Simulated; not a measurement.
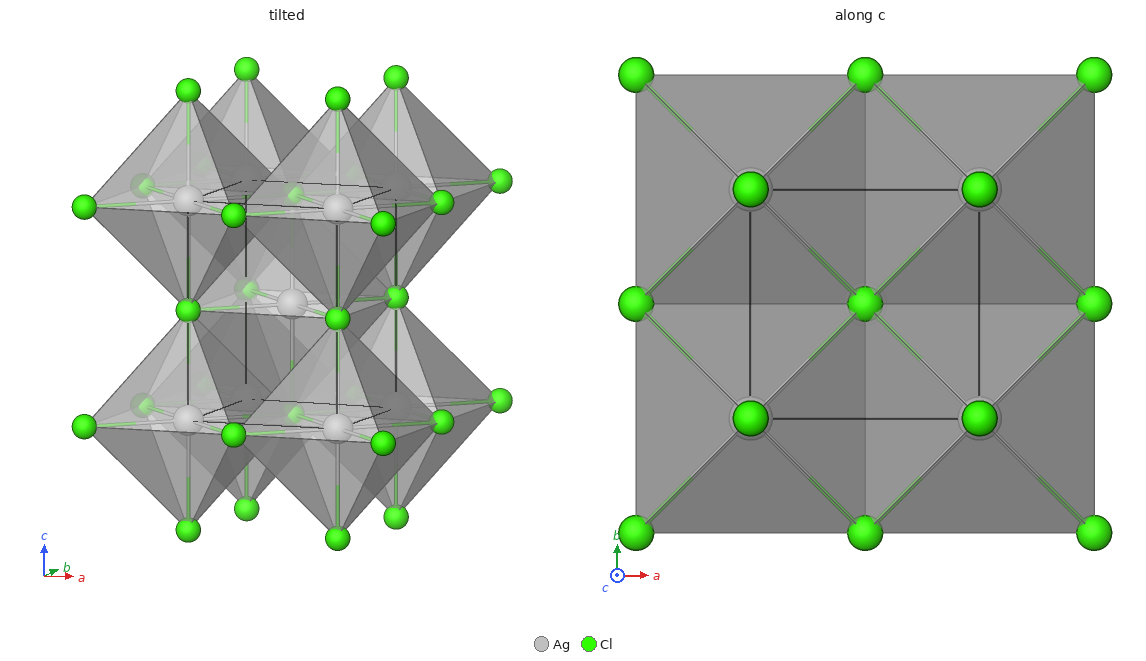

The crystal in a polyhedral representation, seen slightly off an axis and along the c axis. The frame is the conventional unit cell; atoms at its boundary are shown with their periodic copies. Some atoms of the next cells are drawn as well.

AgCl, space group I4/mmm (No. 139), a = 3.962 Å, b = 3.962 Å, c = 5.479 Å, α = 90.00°, β = 90.00°, γ = 90.00°. Its origin is a structure type filled with these elements by a generator (whether the compound takes this form wasn't checked). The cell was then strained or its atoms displaced on purpose. The program was used for an electronic-structure calculation on it.

This one geometry was computed with an electronic-structure code (DFT, plane waves, PAW) at three levels of theory: r2SCAN, PBE and HSE06. It was relaxed with r2SCAN and then strained.

Which level gives the highest pressure at this volume, and what does that say about its equilibrium volume?

Answer. Highest: PBE (1.2 GPa) and HSE06 (1.0 GPa), which points to the largest equilibrium volume. Lowest, with the smallest volume: r2SCAN (-0.4 GPa). Levels within 0.5 GPa of each other can't be told apart.

How does the band gap change with the level of theory?

Answer. PBE: a gap of 0.85 eV, indirect; r2SCAN: a gap of 1.41 eV, indirect; HSE06: a gap of 2.34 eV, indirect.

Collect the results in a table.

Answer.
| level | cutoff (eV) | k-mesh of the run's cell | gap (eV) | pressure (GPa) |
| --- | --- | --- | --- | --- |
| r2SCAN | 500 | 8×8×8 | 1.41 | -0.4 |
| PBE | 420 | 8×8×8 | 0.85 | 1.2 |
| HSE06 | 420 | 6×6×6 | 2.34 | 1.0 |

Gaps are taken on the k-mesh or band path of each run.

Wall times with 2 atoms in the input: PBE single point, 0.88 s; r2SCAN single point, 2.2 s; HSE06 single point, 31 s. They ran on 4 threads (processor not recorded). The times give a sense of scale, and aren't a controlled comparison. The program was a development build.
